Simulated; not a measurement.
# Calculations on Li16H

Part 1: Relaxation

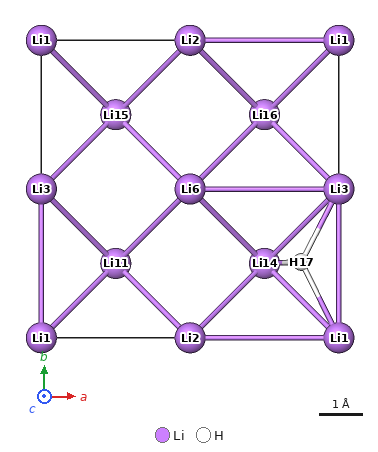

Starting structure of a defect cell of composition Li₁₆H. A ball-and-stick model of the cell of the calculation, seen along the c axis.

It is an interstitial H in bcc Li. The run prepares the start of a later molecular dynamics calculation, from a guessed geometry.

Method: DFT PBEsol, scalar-relativistic, plane waves, PAW.

The input:
```yaml
accuracy: low
crystal:
  lattice:
    - [6.98, 0.0, 0.0]
    - [0.0, 6.98, 0.0]
    - [0.0, 0.0, 6.98]
  atoms:
    - { symbol: Li, position: [0.0, 0.0, 0.0] }
    - { symbol: Li, position: [0.5, 0.0, 0.0] }
    - { symbol: Li, position: [0.0, 0.5, 0.0] }
    - { symbol: Li, position: [0.0, 0.0, 0.5] }
    - { symbol: Li, position: [0.25, 0.25, 0.25] }
    - { symbol: Li, position: [0.5, 0.5, 0.0] }
    - { symbol: Li, position: [0.5, 0.0, 0.5] }
    - { symbol: Li, position: [0.75, 0.25, 0.25] }
    - { symbol: Li, position: [0.0, 0.5, 0.5] }
    - { symbol: Li, position: [0.25, 0.75, 0.25] }
    - { symbol: Li, position: [0.25, 0.25, 0.75] }
    - { symbol: Li, position: [0.5, 0.5, 0.5] }
    - { symbol: Li, position: [0.75, 0.75, 0.25] }
    - { symbol: Li, position: [0.75, 0.25, 0.75] }
    - { symbol: Li, position: [0.25, 0.75, 0.75] }
    - { symbol: Li, position: [0.75, 0.75, 0.75] }
    - { symbol: H, position: [0.8741829, 0.2550045, 0.0030934] }
basis:
  ecutwfc: 420.0
kpoints:
  mp_grid: { grid: [2, 2, 2] }
hamiltonian:
  xc: pbesol
scf:
  occupations: { method: fermi_dirac, width: 0.1 }
  lower_state_search: "off"
relax:
  f_tol: 0.08
  max_steps: 25
  adjacent_minimum: "off"
output:
  write_density: true
  write_potential: true
  elf: true
  volumetric_format: npy
```

Launched with:
```bash
dft run input.yaml --threads 1 --pin off --max-ram 3072MiB --backend cpu --events-out ev --progress --plain --runs-dir out
```

Where does the relaxation end?

Answer. After 1 geometry step the energy has fallen by 44.3 meV per cell of the calculation. The largest force component goes from 0.2 to 0.055 eV/Å. Li1 moves most: 0.090 Å along [−3 2 0]. Largest moves by element: Li 0.090 Å, H 0.015 Å. The lattice vectors keep their values. Some distances before and after: Li1–Li14 3.022 → 2.883 Å, Li3–Li8 3.022 → 2.886 Å, Li1–Li3 3.490 → 3.392 Å, Li8–Li14 3.490 → 3.395 Å. Bond angles that change, for instance: Li8–H17–Li14 127.1° → 129.8°, Li1–H17–Li3 126.5° → 129.1°. The run took of the order of 14 core-seconds on a shared host.

Final geometry:

```
Li H
1.0
     6.98000    0.00000    0.00000
     0.00000    6.98000    0.00000
     0.00000    0.00000    6.98000
Li H
16 1
Direct
  0.98938 0.00719 0.00010
  0.49834 0.00189 0.00009
  0.98984 0.49310 0.00009
  0.00301 0.99809 0.50029
  0.25083 0.25015 0.24749
  0.49957 0.49718 0.00010
  0.50164 0.00290 0.50005
  0.76012 0.25016 0.24330
  0.00281 0.50203 0.50029
  0.24850 0.75009 0.24752
  0.25159 0.25014 0.75195
  0.50146 0.49776 0.50007
  0.74720 0.75047 0.25200
  0.76041 0.25017 0.75689
  0.24838 0.75008 0.75289
  0.74707 0.75047 0.74808
  0.87402 0.25314 0.00190
```

The end point in the same view:

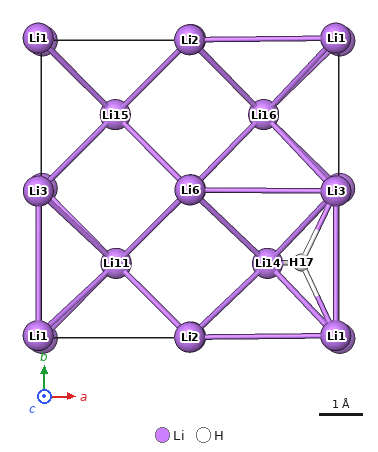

Limits of the set-up: the k-point mesh may be coarse for a cell with partly filled bands; the program's low-accuracy preset was used; the periodic images lie only 7.0 Å apart, so the values are limited by the cell's size.

Part 2: Dynamics

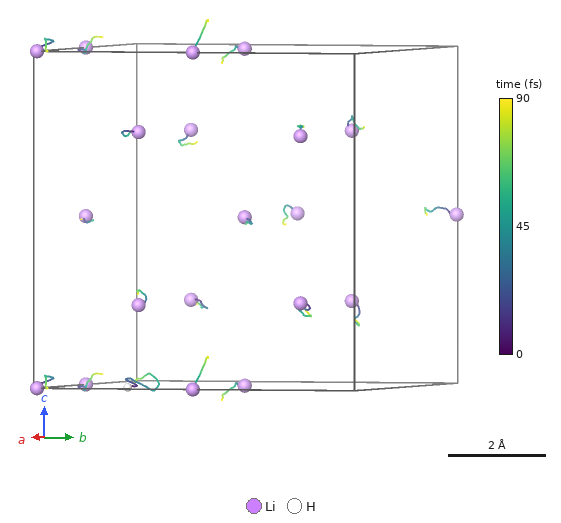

First-principles dynamics of Li with an interstitial H (17 atoms in the cell), 90 fs long. Lines trace each atom's path, coloured by time; spheres stand at the starting positions. Seen from a free direction in the simulation cell.

The calculation used DFT PBEsol, scalar-relativistic, plane waves, PAW. Set-up: plane-wave cutoff 420 eV; k-point mesh 2 × 2 × 2; Fermi-Dirac smearing 0.1 eV; low-accuracy preset; Langevin thermostat (NVT); set temperature 600 K; time step 0.5 fs; friction 0.05 per fs.

Input file:
```yaml
accuracy: low
crystal:
  lattice:
    - [6.98, 0.0, 0.0]
    - [0.0, 6.98, 0.0]
    - [0.0, 0.0, 6.98]
  atoms:
    - { symbol: Li, position: [-0.01062407, 0.00718564, 9.876e-05] }
    - { symbol: Li, position: [0.49834318, 0.00189341, 8.608e-05] }
    - { symbol: Li, position: [-0.01015505, 0.49309961, 9.482e-05] }
    - { symbol: Li, position: [0.0030137, -0.00191094, 0.50029458] }
    - { symbol: Li, position: [0.25083147, 0.25015431, 0.24748945] }
    - { symbol: Li, position: [0.4995692, 0.49718386, 0.00010347] }
    - { symbol: Li, position: [0.50164251, 0.00290153, 0.50005051] }
    - { symbol: Li, position: [0.76011805, 0.25016058, 0.24329805] }
    - { symbol: Li, position: [0.0028125, 0.502029, 0.50028876] }
    - { symbol: Li, position: [0.24849566, 0.75009346, 0.24752436] }
    - { symbol: Li, position: [0.25158507, 0.25013702, 0.75194827] }
    - { symbol: Li, position: [0.5014591, 0.49775499, 0.50006519] }
    - { symbol: Li, position: [0.74719843, 0.75046749, 0.25199671] }
    - { symbol: Li, position: [0.7604141, 0.25016517, 0.75688956] }
    - { symbol: Li, position: [0.24838334, 0.75007888, 0.75288515] }
    - { symbol: Li, position: [0.74707238, 0.75047345, 0.74807575] }
    - { symbol: H, position: [0.87402333, 0.25313701, 0.00190393] }
basis:
  ecutwfc: 420.0
kpoints:
  mp_grid: { grid: [2, 2, 2] }
hamiltonian:
  xc: pbesol
scf:
  occupations: { method: fermi_dirac, width: 0.1 }
  lower_state_search: "off"
md:
  timestep: 0.5
  n_steps: 180
  ensemble: nvt_langevin
  temperature: 600.0
  initial_velocities: maxwell_boltzmann
  seed: 650109
  friction: 0.05
```

Launched with:
```bash
dft run input.yaml --threads 1 --pin off --max-ram 3072MiB --backend cpu --events-out ev --progress --plain --runs-dir out
```

How do the atoms move?

Answer. Root-mean-square distances from the starting positions over the second half, with the common drift of all atoms taken out: H 0.93 Å, Li 0.40 Å. The run lasts only 90 fs, too short to tell vibration from diffusion.

Limits of the set-up: the k-point mesh may be coarse for a cell with partly filled bands; the program's low-accuracy preset was used; the periodic images lie only 7.0 Å apart, so the values are limited by the cell's size.

Part 3: Dynamics

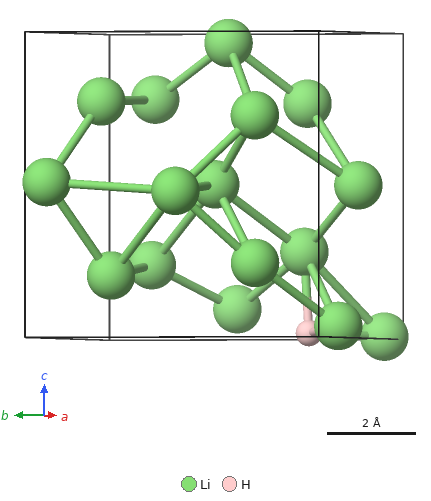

Starting frame of a dynamics run of Li with an interstitial H (17 atoms in the cell). It starts from the last geometry of an earlier run, with fresh velocities. The picture is a ball-and-stick view of the simulation cell, seen from a free direction. Bonds to atoms that aren't drawn are left out.

Level of theory: DFT PBEsol, scalar-relativistic, plane waves, PAW.

Input file:
```yaml
accuracy: low
crystal:
  lattice:
    - [6.98, 0.0, 0.0]
    - [0.0, 6.98, 0.0]
    - [0.0, 0.0, 6.98]
  atoms:
    - { symbol: Li, position: [-0.02031013, 0.05544635, 0.00514294] }
    - { symbol: Li, position: [0.48164666, 0.0689088, 0.03569389] }
    - { symbol: Li, position: [-0.07031046, 0.54153202, 0.09578784] }
    - { symbol: Li, position: [0.01884794, -0.07126735, 0.50429046] }
    - { symbol: Li, position: [0.22413581, 0.27826649, 0.23991709] }
    - { symbol: Li, position: [0.52277498, 0.45425157, -0.03733507] }
    - { symbol: Li, position: [0.49509562, 0.00459747, 0.49579779] }
    - { symbol: Li, position: [0.71987039, 0.25297223, 0.28071143] }
    - { symbol: Li, position: [0.03785109, 0.49601334, 0.47460913] }
    - { symbol: Li, position: [0.24502168, 0.7745779, 0.20047464] }
    - { symbol: Li, position: [0.22321694, 0.27864607, 0.72309831] }
    - { symbol: Li, position: [0.42469329, 0.47143079, 0.49941354] }
    - { symbol: Li, position: [0.6456275, 0.7507928, 0.23768856] }
    - { symbol: Li, position: [0.73639651, 0.24710385, 0.76566515] }
    - { symbol: Li, position: [0.29856536, 0.82313228, 0.77056078] }
    - { symbol: Li, position: [0.68690923, 0.75127363, 0.77982023] }
    - { symbol: H, position: [0.71326822, 0.23569703, 0.01472509] }
basis:
  ecutwfc: 150.0
kpoints:
  mp_grid: { grid: [2, 2, 2] }
hamiltonian:
  xc: pbesol
scf:
  occupations: { method: fermi_dirac, width: 0.1 }
  lower_state_search: "off"
md:
  timestep: 0.5
  n_steps: 200
  ensemble: nve
  temperature: 840.0
  initial_velocities: maxwell_boltzmann
  seed: 533973
```

Command:
```bash
dft run input.yaml --threads 1 --pin off --max-ram 3072MiB --backend cpu --events-out ev --progress --plain --runs-dir out
```

### What does the trajectory do?

Over the second half the temperature averages 704 K (spread ±35 K). The potential energy in the second half lies on average 16.6 meV per atom above the first frame. Root-mean-square distances from the starting positions over the second half, with the common drift of all atoms taken out: Li 0.88 Å, H 0.40 Å. The run lasts only 100 fs, too short to tell vibration from diffusion. The plane-wave cutoff is below what these potentials need, so energies and forces are off.

Along the run (each row but the first and the last is the mean over the interval that it begins):

```tsv
time (fs)	potential energy (meV/atom)	T (K)
0.0	0.0	840
10.0	-4.7	879
20.0	-12.4	942
30.0	-13.2	948
40.0	-3.9	872
50.0	12.6	736
60.0	21.7	662
70.0	15.0	717
80.0	13.4	730
90.0	19.9	677
100.0	22.0	659
```

The paths of the atoms:

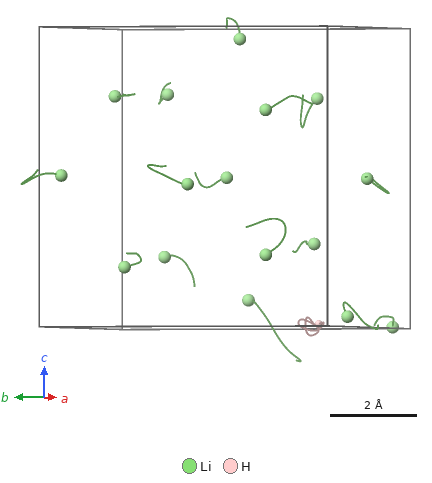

Limits of the set-up: the k-point mesh may be coarse for a cell with partly filled bands; the cutoff lies below the recommended one; the program's low-accuracy preset was used; the periodic images lie only 7.0 Å apart, so the values are limited by the cell's size.
